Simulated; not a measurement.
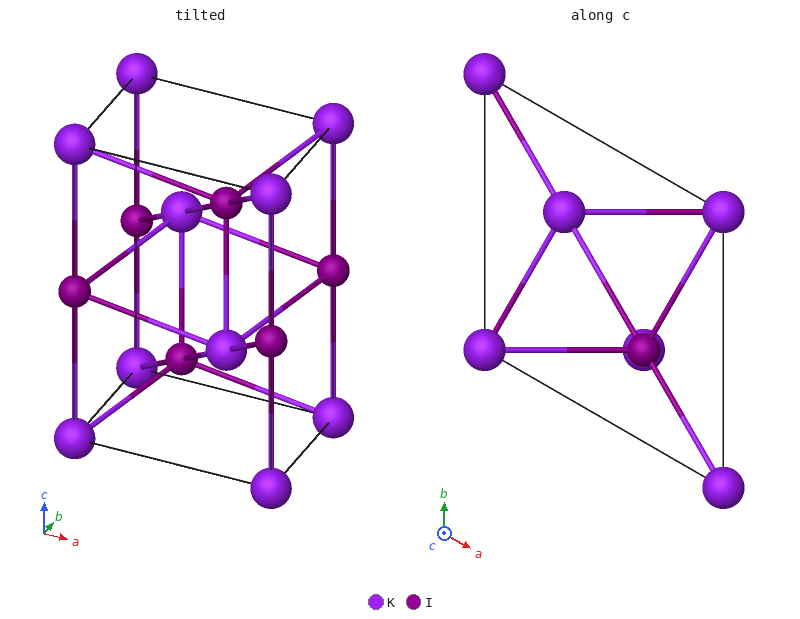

Ball-and-stick drawing of the structure, looking slightly off an axis and along the c axis. Atoms at the boundary of the conventional unit cell (the box) are drawn once for each face, edge or corner they touch.

KI, space group R-3m (No. 166), a = 6.327 Å, b = 6.327 Å, c = 7.156 Å, α = 90.00°, β = 90.00°, γ = 120.00°. The structure comes from a structure type filled with these elements by a generator (whether the compound takes this form wasn't checked). The cell was then strained or its atoms displaced on purpose. The program was used for an electronic-structure calculation on it.

This one geometry was computed with an electronic-structure code (DFT, plane waves, PAW) at three levels of theory: r2SCAN, PBE and HSE06. It was relaxed with r2SCAN and then strained.

**How does the band gap change with the level of theory?**

PBE: a gap of 3.25 eV, indirect; r2SCAN: a gap of 3.94 eV, indirect; HSE06: a gap of 4.21 eV, indirect.

**Collect the results in a table.**

| level | cutoff (eV) | k-mesh of the run's cell | gap (eV) | pressure (GPa) |
| --- | --- | --- | --- | --- |
| r2SCAN | 500 | 6×6×6 | 3.94 | -0.4 |
| PBE | 420 | 6×6×6 | 3.25 | 0.0 |
| HSE06 | 420 | 4×4×4 | 4.21 | -0.2 |

Gaps are taken on the k-mesh, the band path or extra points of each run.

Wall time of the runs with 2 atoms in the input: PBE single point, 1.1 s; r2SCAN single point, 2.3 s; HSE06 single point, 19 s. They ran on 4 threads of Arm Neoverse V1. Launch command: `dft run input.yaml --threads 4 --pin off --max-ram 3686MiB --backend cpu --events-out ev --progress --plain --runs-dir out`. This isn't a like-for-like benchmark. The hosts were shared with other jobs. The program was a development build.
